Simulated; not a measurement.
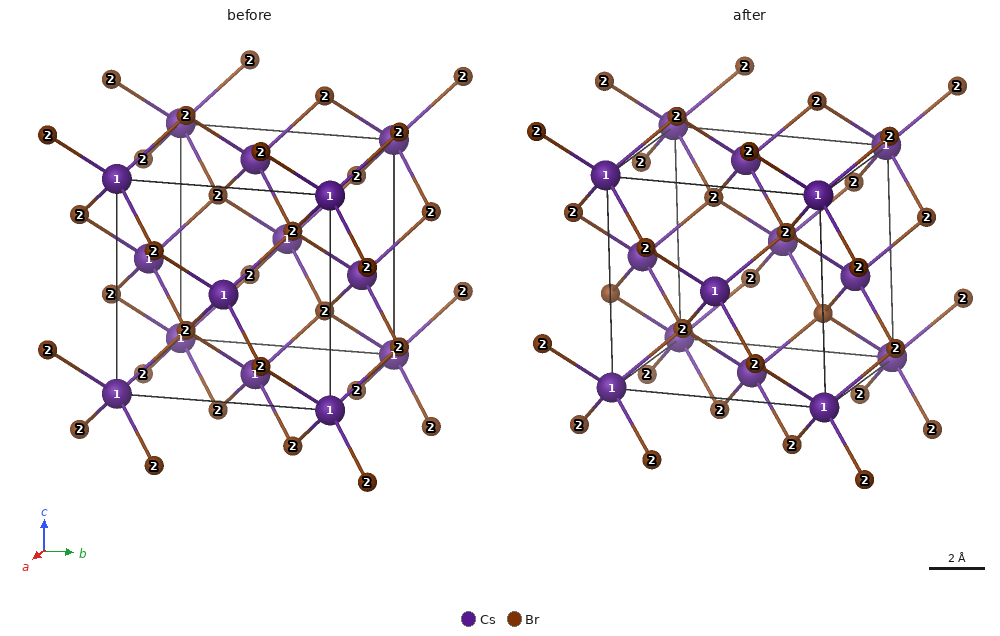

Left: a crystal of CsBr (built on the zincblende type) at its r2SCAN-relaxed geometry. Right: the same structure after one change, at the same scale. A ball-and-stick model of the conventional cell (4 times the calculation's cell), seen slightly off an axis. Lengths and directions refer to the drawn axes.

The calculation used an electronic-structure code, DFT, PBE, plane waves, PAW. Set-up: plane-wave cutoff 420 eV; k-point mesh 6 × 6 × 6; occupations fermi dirac; smearing width 0.02 eV; no spin polarisation.

Which change leads from the left to the right?

Answer. The cell is strained by +3.4 % along [1 −1 1] and −3.0 % across it (volume −2.7 %). The atoms and the free axis were relaxed with r2SCAN under that strain, and this is a single point on that geometry.

How do the computed properties respond?

Answer. The energy rises by 3.1 meV per atom. Pressure: 0.0 GPa before, 0.2 GPa after. The principal stresses (compression positive) are 0.0 GPa along [1 −1 1] and 0.3 GPa across it. The forces stay under 0.01 eV/Å. Among the bonded contacts that change: Br–Cs 3.544 → 3.511 to 3.535 Å. The space group (tolerance 0.01 Å) goes from F-43m (No. 216) to R3m (No. 160).

Run times: of two timed runs behind this (PBE single point; inputs of 2 atoms), the shorter took 5.8 s of wall time and the longer 8.3 s, on 2 threads (processor not recorded). Launch command: `dft run input.yaml --threads 2 --pin off --max-ram 2211MiB --backend cpu --events-out ev --progress --plain --runs-dir out`. The program was a development build.
